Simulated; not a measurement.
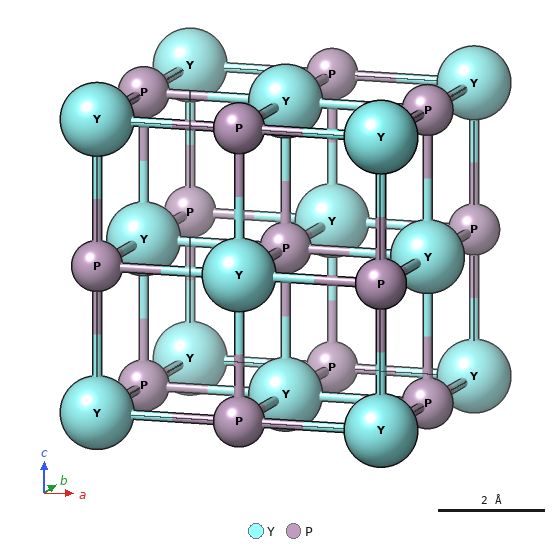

This ball-and-stick model is shown slightly off an axis. The parallelepiped is the conventional unit cell.

Unit-cell dimensions: a = 5.670 Å, b = 5.670 Å, c = 5.670 Å, α = 90.00°, β = 90.00°, γ = 90.00°.

### Which compound is drawn?

YP. The cell holds 4 Y, 4 P, counting shared atoms by their share.

### Give the crystal system and centring.

Face-centred cubic.

### What lies around P?

Each P has six Y in an octahedral arrangement at about 2.8 Å.

### What extended units do the bonds make?

The bonds build a three-dimensional framework.

The initial geometry was a structure based on an entry of the Crystallography Open Database. The picture shows the end point of a geometry optimisation with the program, DFT PBE, scalar-relativistic, plane waves, PAW.

Run time: the PBE cell relaxation behind this (2 atoms in its input) needed 38 s on one thread of Arm Neoverse N1, with a peak memory of 0.38 GiB. The host was shared with other jobs. The program was a development build.
